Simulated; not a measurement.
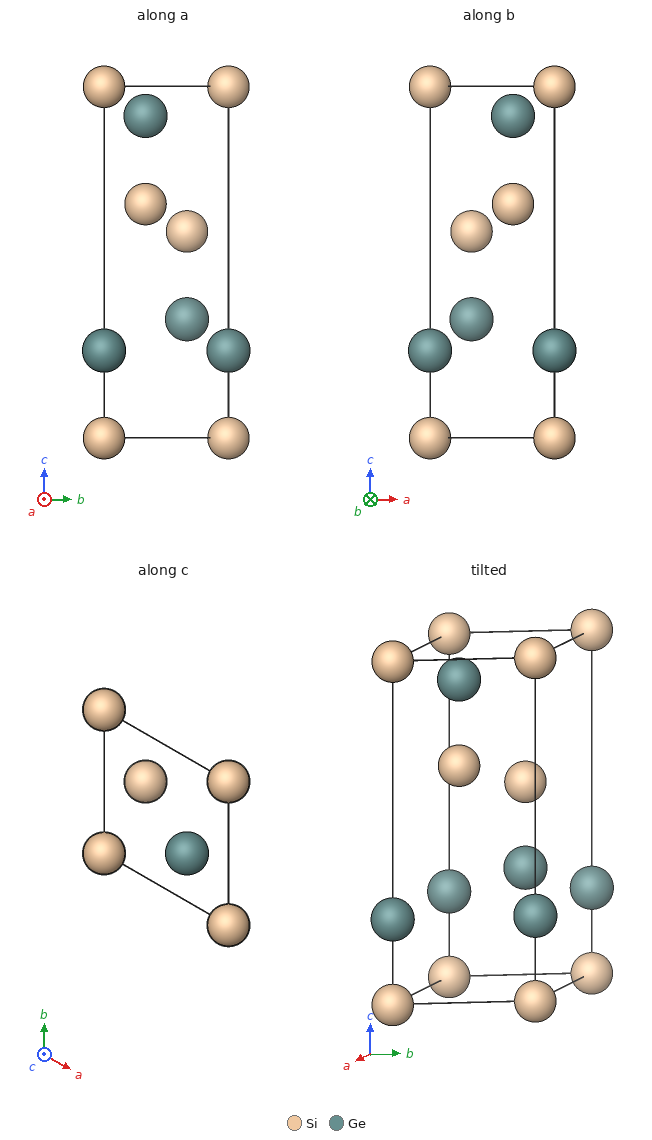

An orthographic spheres-only view of the structure, along the a axis, along the b axis, along the c axis and slightly off an axis. Lines trace the edges of the conventional unit cell.

Lattice parameters: a = 3.9261 Å, b = 3.9261 Å, c = 9.6020 Å, α = 90.000°, β = 90.000°, γ = 120.000°.

Question: Record the structure as a CIF in P1 with every atom of the cell, with free fractional coordinates to two decimals.

Answer:
```cif
data_structure
_symmetry_space_group_name_H-M 'P 1'
_symmetry_Int_Tables_number 1
_cell_length_a 3.9261
_cell_length_b 3.9261
_cell_length_c 9.6020
_cell_angle_alpha 90.000
_cell_angle_beta 90.000
_cell_angle_gamma 120.000
_cell_volume 128.18
loop_
_atom_site_label
_atom_site_type_symbol
_atom_site_fract_x
_atom_site_fract_y
_atom_site_fract_z
_atom_site_occupancy
Si1 Si 0.00 0.00 0.00 1
Si2 Si 0.6667 0.3333 0.66 1
Ge1 Ge 0.3333 0.6667 0.34 1
Ge2 Ge 0.6667 0.3333 0.92 1
Si3 Si 0.3333 0.6667 0.59 1
Ge3 Ge 0.00 0.00 0.25 1
```

It goes back to a structure type filled with these elements by a generator (whether the compound takes this form wasn't checked). Earlier steps of the study may have refined or changed the cell and positions. It was run through an electronic-structure code as a DFT input.
